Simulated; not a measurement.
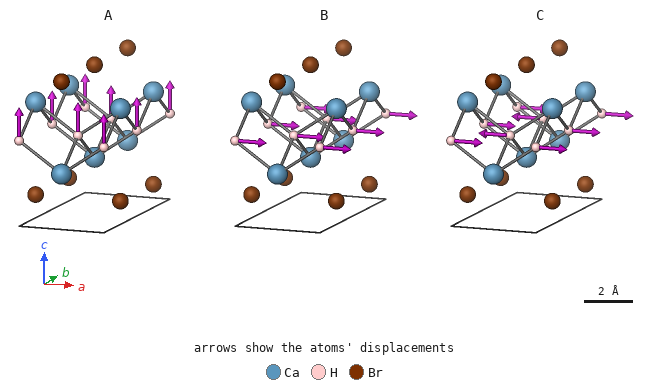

Modes of a free-standing layer of CaHBr (a generated structure), space group P4/nmm (No. 129), at the zone centre (one member of each degenerate set). The purple arrows give the relative displacements of the atoms. Style: ball-and-stick. Shown: the 1 × 2 repeat of the cell, outlined in the plane, without the vacuum, slightly off an axis. Only the shorter bonds are drawn.

All numbers below come from an electronic-structure code, DFT PBE, scalar-relativistic, plane waves, PAW.

Frequencies are those without the non-analytic (LO–TO) term.

Give the symmetry species and the selection rules of each.

Answer. A is A₂u, infrared-active by symmetry (1090 cm⁻¹). B is E_u, infrared-active by symmetry (799 cm⁻¹). C is E_g, Raman-active by symmetry (953 cm⁻¹). The crystal has a centre of inversion, so no mode is both.

The PBE phonon run behind this took 5.1 min on one thread of Arm Neoverse V1, with a peak memory of 1.2 GiB. The host was shared with other jobs. The program was a development build.
